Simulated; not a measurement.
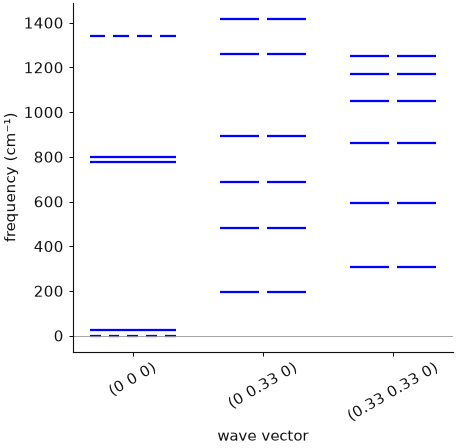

The picture above shows the phonon frequencies at several wave vectors (in fractions of the reciprocal vectors of the given cell). Imaginary frequencies are drawn as negative.

Calculation: harmonic phonon frequencies at the irreducible points of a q mesh with atoms at rest in the given cell, q in fractions of the reciprocal cell vectors, no long-range term at q = 0, imaginary frequencies are negative, the first points where there are many; plane waves with PAW datasets. Level: PBE, no spin polarisation.

### For which of these solids was it computed?
A. BN, P6_3/mmc (No. 194), 11.6 Å³/atom
B. CaF₂, Fm-3m (No. 225), 13.9 Å³/atom
C. Si, Fd-3m (No. 227), 20.5 Å³/atom

A, BN: modes from 0.0 to 1430.8 cm⁻¹. The others give: Si, modes from 0.0 to 502.9 cm⁻¹; CaF₂, modes from 0.0 to 377.0 cm⁻¹.

For BN, limits of the calculation: vibrations at or below zero.

For Si, limits of the calculation: a crossing between the sampled k points may be missed; response not fully shown to be converged on the k mesh.

Run times: 3 timed runs behind this (PBE phonon) needed 69 s to 2.3 min of wall time each, on one thread of Intel Xeon at 2.7 GHz. Launch command: `dft run input.yaml --threads 1 --pin off --max-ram 2560MiB --backend cpu --events-out ev --progress --plain --runs-dir out`. The hosts were shared, and the program was a development build.
